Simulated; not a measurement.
# Al: geometry relaxation

- system: Al (slab, 5 atoms in the cell)
- method: DFT, LDA, all-electron LAPW, scalar-relativistic, no spin polarisation

It belongs to a series of runs on one base structure; here: atoms relaxed, LAPW. Figures and captions count atoms from 1; the log counts them from 0 in places.

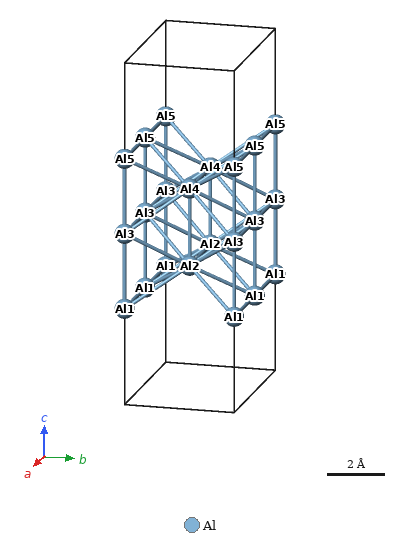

**Figure 1.** The structure as given in the input (ball-and-stick view of the 2 × 1 repeat of the cell, with the vacuum cut short, seen slightly off an axis; atoms are numbered from 1 in the order of the input). Near neighbours in the crystal (not all of them lie inside the picture): Al has 7 Al at 2.74 to 2.82 Å; Al has 11 Al at 2.78 to 2.82 Å; Al has 12 Al at 2.74 to 2.82 Å.

Input
```yaml
crystal:
  lattice:
    - [2.8165331402, 0.0, 0.0]
    - [0.0, 3.9831793658, 0.0]
    - [0.0, 0.0, 21.6331]
  atoms:
    - { symbol: Al, position: [0.0, 0.0, 0.3733999872] }
    - { symbol: Al, position: [0.5, 0.5, 0.4349024041] }
    - { symbol: Al, position: [0.0, 0.0, 0.5] }
    - { symbol: Al, position: [0.5, 0.5, 0.5650975959] }
    - { symbol: Al, position: [0.0, 0.0, 0.6266000129] }
kpoints:
  mp_grid: { grid: [14, 10, 1] }
scf:
  occupations: { method: fermi_dirac, width: 0.08 }
hamiltonian:
  xc: lda
  pseudopotentials: { kind: all_electron, lapw: { basis_error: 0.001 } }
output:
  forces: true
  stress: true
  eigenvalues: true
relax:
  f_tol: 0.01
  max_steps: 12
efield:
  axis: 3
  amplitude: 0
  dipole_correction: true
```

Hardware: 2 threads of Intel Xeon (Granite Rapids), 32 GiB of memory available, shared host.

Command:
```bash
dft run input.yaml --threads 2 --pin off --max-ram 4096MiB --backend cpu --events-out ev --progress --plain --runs-dir out
```

What the program printed
```
The last accepted step is kept in [file] (removed where the run ends without a failure and the disk answers)
LAPW: plane waves up to 6.605 Å⁻¹, error target 1.0e-3 eV per atom; small_component_spin mean_spin; Al in spheres of 1.328 Å, 11 of its electrons in bands, Dirac shells [] (how accurate: hamiltonian.pseudopotentials.lapw.basis_error, Limitations)
Engine: dft, x86_64-unknown-linux-gnu
Pseudopotentials: kind: all_electron
Pseudopotential: Al, LAPW, valence charge 11, lapw/all_electron/scalar/gaussian/Al, Koelling and Harmon's equation, gaussian nucleus
Functional definition: SPW92
  exchange = slater_x
  correlation = pw_c
Crystal: 5 atoms, lattice volume = 242.696 Å³
Basis set: ecut = 166.19983588888664 eV, 1125 PW (Γ), exchange–correlation at level 2
Bands: 33, of which v1, the nominal top of the filled ones, is band 28 counted from 1 (27 counted from 0)
Symmetry: 4 space group operations
k-points: 48 of 140
Non-local potential: Al, projectors of the file, none
Initial density: superposition of atomic densities (neutral atoms: chi_scale 0, normalization atom)
Initial wavefunctions: plane waves of lowest kinetic energy (no species holds an atomic orbital)
Functional: x = slater, c = lda
iter 1 solved again at ethr=1.47e-2 eV; its pass at ethr=1.00e-1 eV (dr2=8.10e0 eV) is discarded
SCF iter   1: F=—  HF=-32914.494240 eV  |F-HF|=—  |Δ(HF+E_count)|=         —  Δρ=1.69e-2  dr2=8.14e0  ethr=1.47e-2  p=-0.000 e·Å  D=-1.16e-14 V/Å  ΔV_dip=0.00 eV  dr2_dipole=1.20e-17  V_vac-E_F(+/−)=6.76/6.76 eV  ⟨swp⟩=2.1  Hψ=11719  notcnv=0
efield: sawtooth ramp at fractional position 0.9500 (placed from the atoms, in the widest stretch of the axis that holds none; the zero of the levels goes with the place), width 0.1000; the density the first Hamiltonian is built on has a dipole p = 0.000 e·Å; the dipole correction subtracts the counter field D = 1.04e-14 V/Å, which shifts the + side's vacuum level by -0.00 eV against the − side's; the planar-averaged density in the ramp window peaks in size at 4.4e-6 e/Å³
preconditioner: auto → LDOS  [metal: Δε(μ)=0.016 eV  Ē_g=6.809 eV  σ=0.080 eV  W_gap=0.05  n_scr=32 (ndim 8)  ℏωp=9.2 eV  f_vac=0.568  D(μ)=2.29/eV (n_scr^D=8)  β→1.0]
iter 2 solved again at ethr=1.17e-3 eV; its pass at ethr=1.47e-2 eV (dr2=6.43e-1 eV) is discarded
SCF iter   2: F=—  HF=-32913.399325 eV  |F-HF|=—  |Δ(HF+E_count)|=    1.09e0  Δρ=1.01e-2  dr2=6.43e-1  ethr=1.17e-3  p=-0.000 e·Å  D=-6.82e-10 V/Å  ΔV_dip=0.00 eV  dr2_dipole=1.96e-11  V_vac-E_F(+/−)=3.98/3.98 eV  ⟨swp⟩=2.4  Hψ=8655  notcnv=0
SCF iter   3: F=—  HF=-32913.281593 eV  |F-HF|=—  |Δ(HF+E_count)|=   1.18e-1  Δρ=1.53e-3  dr2=2.37e-2  ethr=1.17e-3  p=-0.000 e·Å  D=-1.17e-6 V/Å  ΔV_dip=0.00 eV  dr2_dipole=2.82e-11  V_vac-E_F(+/−)=4.35/4.35 eV  ⟨swp⟩=3.1  Hψ=5148  notcnv=0  defer=1
SCF iter   4: F=—  HF=-32913.275880 eV  |F-HF|=—  |Δ(HF+E_count)|=         —  Δρ=4.05e-4  dr2=1.13e-3  ethr=4.31e-5  p=-0.000 e·Å  D=-2.55e-7 V/Å  ΔV_dip=0.00 eV  dr2_dipole=1.16e-14  V_vac-E_F(+/−)=4.16/4.16 eV  ⟨swp⟩=3.0  Hψ=4957  notcnv=0
the basis was enlarged: its passes take 90.7 KiB over the memory plan, 2 of 2 planned eigensolver slots
SCF iter   5: F=—  HF=-32913.275743 eV  |F-HF|=—  |Δ(HF+E_count)|=   1.37e-4  Δρ=8.63e-5  dr2=4.17e-5  ethr=2.06e-6  p=-0.000 e·Å  D=-5.95e-8 V/Å  ΔV_dip=0.00 eV  dr2_dipole=3.46e-15  V_vac-E_F(+/−)=4.13/4.13 eV  ⟨swp⟩=3.0  Hψ=4748  notcnv=0
SCF iter   6: F=-32913.275750 eV  HF=-32913.275749 eV  |F-HF|=3.25e-7  |Δ(HF+E_count)|=   6.20e-6  Δρ=1.68e-5  dr2=1.25e-6  ethr=7.57e-8  p=-0.000 e·Å  D=-1.99e-8 V/Å  ΔV_dip=0.00 eV  dr2_dipole=1.47e-14  V_vac-E_F(+/−)=4.13/4.13 eV  ⟨swp⟩=2.8  Hψ=4498  notcnv=0
SCF 1 converged in 6 iterations: F = -32913.275750 eV  dr2 = 1.25e-6
relax step   1: F+E_penalty+E_count = -32913.27574956 eV  Δ(F+E_penalty+E_count) = +0.000e0 eV  max|allowed force component| = 1.728e-3 eV/Å  Δτ_max = 0.0000 Å  (6 SCF iters, dr2 threshold 2.50e-6 eV, accepted)
Initial density: handed on by an earlier stage of this run
Initial wavefunctions: those handed on with the density
iter 1 solved again at ethr=2.27e-9 eV; its pass at ethr=1.00e-1 eV (dr2=1.25e-6 eV) is discarded
SCF iter   1: F=—  HF=-32913.275749 eV  |F-HF|=—  |Δ(HF+E_count)|=         —  Δρ=1.65e-5  dr2=1.22e-6  ethr=2.27e-9  p=-0.000 e·Å  D=-1.99e-8 V/Å  ΔV_dip=0.00 eV  dr2_dipole=1.48e-14  V_vac-E_F(+/−)=4.13/4.13 eV  ⟨swp⟩=2.6  Hψ=6397  notcnv=0
efield: sawtooth ramp at fractional position 0.9500 (handed on by an earlier solve), width 0.1000; the density the first Hamiltonian is built on has a dipole p = -0.000 e·Å; the dipole correction subtracts the counter field D = -1.99e-8 V/Å, which shifts the + side's vacuum level by +0.00 eV against the − side's; the planar-averaged density in the ramp window peaks in size at 4.8e-7 e/Å³
preconditioner: auto → LDOS  [metal: Δε(μ)=0.033 eV  Ē_g=6.441 eV  σ=0.080 eV  W_gap=0.10  n_scr=32 (ndim 8)  ℏωp=9.2 eV  f_vac=0.581  D(μ)=1.56/eV (n_scr^D=6)  β→1.0]
iter 2 solved again at ethr=1.02e-10 eV; its pass at ethr=2.22e-9 eV (dr2=5.62e-8 eV) is discarded
SCF iter   2: F=-32913.275750 eV  HF=-32913.275750 eV  |F-HF|=1.65e-8  |Δ(HF+E_count)|=   5.65e-7  Δρ=3.58e-6  dr2=5.63e-8  ethr=1.02e-10  p=-0.000 e·Å  D=-2.09e-9 V/Å  ΔV_dip=0.00 eV  dr2_dipole=2.42e-16  V_vac-E_F(+/−)=4.13/4.13 eV  ⟨swp⟩=2.0  Hψ=8056  notcnv=0
SCF 2 converged in 2 iterations: F = -32913.275750 eV  dr2 = 5.63e-8
relax step   2: F+E_penalty+E_count = -32913.27574984 eV  Δ(F+E_penalty+E_count) = -2.734e-7 eV  max|allowed force component| = 2.078e-3 eV/Å  Δτ_max = 0.0000 Å  (2 SCF iters, accepted)
```

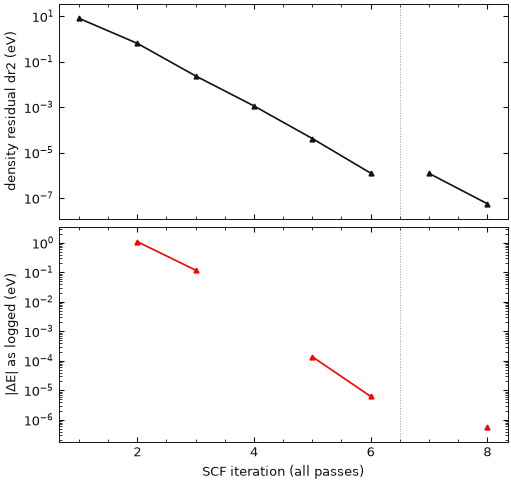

**Figure 2.** Convergence of the self-consistent field: density residual dr2 and size of the energy change against the SCF iteration. The dotted lines part the SCF passes of the relaxation: geometry steps, rejected trials and re-solves on a re-selected basis. The passes take 6 and 2 iterations.

```
SCF converged after 2 iterations
Free energy (F): -32913.275750 eV
Harris-Foulkes:  -32913.275750 eV  (|F-HF|=1.65e-8)
Internal energy: -32913.240433 eV  (E = F + TS)
E sigma→0 (E₀):  -32913.258092 eV
Entropy (-TS):   -0.035316 eV (-7.063 meV/atom)
Fermi energy:    0.612153 eV
Dipole field:    D = -0.000000 V/Å  (p = -0.000000 e·Å, saw-weighted, corrected)
Work function:   Φ+ = 4.1288 eV   Φ− = 4.1288 eV
Levels:          The Fermi level and band energies are counted from a zero that moves with the ramp; work functions are not
--- Per-component energies (eV) ---
  E_band       = -3001.475814
  E_kinetic    = 32944.280271
  E_xc         = -2405.571873
  E_efield     = 0.000000  (sawtooth field / dipole correction)
  E_electrostatic = -63451.948831  (all electrons and nuclei)
  E_smearing   = -0.035316  (= −TS)
  E_closure    = 0.000000  (closes the sum)
  E_atoms      = -32893.926504  (free atoms, spherical and without spin; not in F)
  Σ components = -32913.275750   (vs F -32913.275750, Δ=0.00e0)
  Basis errors (estimates in eV, not in F): energy 3.7e-4 per atom: plane waves 3.5e-4 (2.1e-4 summed), levels above the bands 2.1e-17, relativity 1.1e-9, radial functions 1.5e-5, core shells 2.6e-12; eigenvalues (radial functions only) 3.2e-7; not estimated: angular momenta, meshes, grids; target (lapw.basis_error) 1.0e-3; muffin-tin radii Al 1.328 Å
--- Forces (eV/Å), atoms counted from 1 ---
  atom   1  Al     0.00000000    -0.00000000    -0.00207783
  atom   2  Al     0.00000000    -0.00000000    -0.00095847
  atom   3  Al     0.00000000     0.00000000     0.00000022
  atom   4  Al     0.00000000     0.00000000     0.00095827
  atom   5  Al     0.00000000     0.00000000     0.00207783
  max |Σ_I F_I| component: 1.99e-8 eV/Å
--- Stress (GPa, compression-positive) ---
       -1.019723       0.000000      -0.000000
        0.000000      -0.623375      -0.000000
       -0.000000      -0.000000       0.012042
  P = ⅓ Tr σ = -0.5437 GPa (-5.437 kbar)
--- Band table (eV; the first three rows and the last of 48) ---
  k-point 0: bands = ["-102.0866", "-102.0866", "-101.9905", "-101.9898", "-101.9623", "-64.3134", "-64.3131", "-64.2926", "-64.2926", "-64.2581", "-64.2581", "-64.1985", "-64.1917", "-64.1900", "-64.1874", "-64.1863", "-64.1860", "-64.1641", "-64.1613", "-64.1524", "-10.3178", "-8.5378", "-5.7832", "-2.8673", "-1.9728", "-0.4893", "-0.3319", "-0.1404", "1.3068", "2.3929", "2.7131", "4.0475", "4.5791"]
  k-point 1: bands = ["-102.0866", "-102.0866", "-101.9905", "-101.9898", "-101.9623", "-64.3134", "-64.3131", "-64.2926", "-64.2926", "-64.2581", "-64.2580", "-64.1987", "-64.1916", "-64.1897", "-64.1874", "-64.1863", "-64.1862", "-64.1641", "-64.1615", "-64.1523", "-10.2253", "-8.4474", "-5.7000", "-3.0551", "-2.8055", "-1.3195", "-0.1365", "0.7531", "1.5798", "2.3592", "2.8811", "4.3411", "4.5022"]
  k-point 2: bands = ["-102.0866", "-102.0866", "-101.9905", "-101.9898", "-101.9623", "-64.3135", "-64.3132", "-64.2926", "-64.2926", "-64.2580", "-64.2580", "-64.1991", "-64.1914", "-64.1888", "-64.1873", "-64.1867", "-64.1863", "-64.1643", "-64.1619", "-64.1520", "-9.9483", "-8.1774", "-5.4703", "-4.4685", "-2.9441", "-2.3452", "-0.4479", "0.7914", "2.6782", "2.7114", "3.4572", "4.4129", "4.6483"]
  k-point 47: bands = ["-102.0854", "-102.0854", "-101.9892", "-101.9886", "-101.9611", "-64.3122", "-64.3119", "-64.2914", "-64.2914", "-64.2725", "-64.2725", "-64.2025", "-64.2003", "-64.1973", "-64.1907", "-64.1902", "-64.1850", "-64.1740", "-64.1621", "-64.1516", "-3.7475", "-3.6400", "-3.5785", "-3.1749", "-2.1916", "-2.1604", "-1.9946", "-0.7687", "-0.1333", "1.1295", "1.2956", "1.4689", "2.5985"]
--- Relaxed structure (2 steps of the walk, 2 accepted, 0 SCFs on fresh bases) ---
  F+E_penalty+E_count = -32913.27574984 eV   max|allowed force component| = 2.078e-3 eV/Å
  atoms:
    - { symbol: Al, position: [0.0, 0.0, 0.37339998720000006] }
    - { symbol: Al, position: [0.5, 0.49999999999999994, 0.4349024041] }
    - { symbol: Al, position: [0.0, 0.0, 0.5] }
    - { symbol: Al, position: [0.5, 0.49999999999999994, 0.5650975959] }
    - { symbol: Al, position: [0.0, 0.0, 0.6266000129000001] }
```

Trajectory as extended XYZ (Å, eV, eV/Å), 2 frames, from step=1 to step=2
```
5
Lattice="2.8165 0.0000 0.0000 0.0000 3.9832 0.0000 0.0000 0.0000 21.6331" Properties=species:S:1:pos:R:3:forces:R:3 step=1 energy=-32913.27575
Al    0.0000    0.0000    8.0778    0.0000   0.0000  -0.0017
Al    1.4083    1.9916    9.4083    0.0000   0.0000  -0.0015
Al    0.0000    0.0000   10.8165    0.0000   0.0000   0.0000
Al    1.4083    1.9916   12.2248    0.0000   0.0000   0.0015
Al    0.0000    0.0000   13.5553    0.0000   0.0000   0.0017
5
Lattice="2.8165 0.0000 0.0000 0.0000 3.9832 0.0000 0.0000 0.0000 21.6331" Properties=species:S:1:pos:R:3:forces:R:3 step=2 energy=-32913.27575
Al    0.0000    0.0000    8.0778    0.0000   0.0000  -0.0021
Al    1.4083    1.9916    9.4083    0.0000   0.0000  -0.0010
Al    0.0000    0.0000   10.8165    0.0000   0.0000   0.0000
Al    1.4083    1.9916   12.2248    0.0000   0.0000   0.0010
Al    0.0000    0.0000   13.5553    0.0000   0.0000   0.0021
```

Results in brief

```tsv
quantity	value
outcome	converged
electrons in bands	55
free energy	−32913.2757 eV
Fermi energy	0.612 eV
final volume	242.70 Å³
largest force (length of the vector) at the end	0.002 eV/Å
wall time	24 s (CPU time 47 s)
peak memory	0.54 GiB
```
